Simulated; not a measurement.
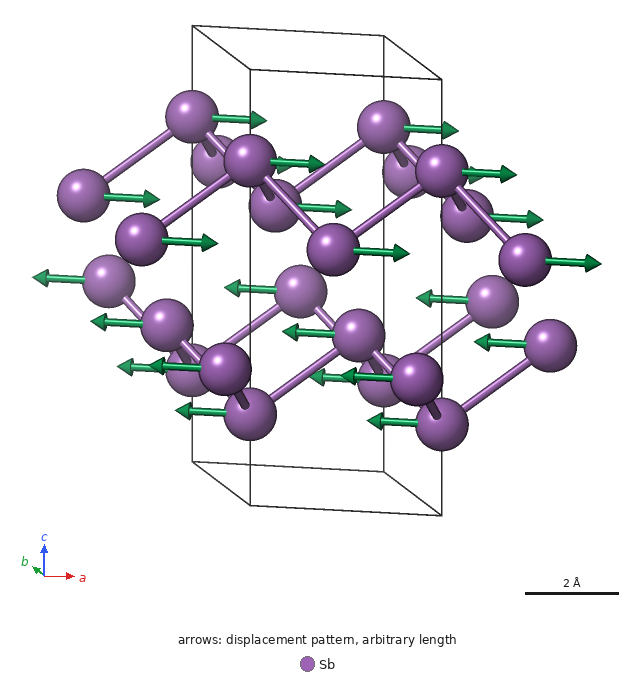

The lowest optical mode of solid Sb (a generated structure), space group P-3m1 (No. 164), at the zone centre. The green arrows are the displacements of the atoms (eigenvector over the root of the mass), of arbitrary overall length and sign. The picture is a ball-and-stick view of the cell of the calculation, seen slightly off an axis.

All numbers below come from an electronic-structure code, DFT PBE, scalar-relativistic, plane waves, PAW. Set-up: plane-wave cutoff 420 eV; k-point mesh 12 × 12 × 6; occupations fermi dirac; smearing width 0.15 eV; no spin polarisation.

The frequencies depend somewhat on the k-mesh and the smearing.

### Is this crystal at a minimum with respect to the drawn distortion?

Yes: this softest mode has a real frequency, and so have all others here. That speaks for this wave vector alone: the rest of the zone isn't judged here. This is the E_g mode (doubly degenerate; one member of the set is drawn) at 34 cm⁻¹, the lowest optical level, Raman-active by symmetry. All motion is along a; whole layers move rigidly against one another.

Run time: the PBE phonon run behind this took 30 min on one thread of Intel Xeon 6975P-C (Granite Rapids), with a peak memory of 2.4 GiB. Command: `dft run input.yaml --threads 1 --pin off --max-ram 3072MiB --backend cpu --events-out ev --progress --plain --runs-dir out`. The host was shared with other jobs. The program was a development build.
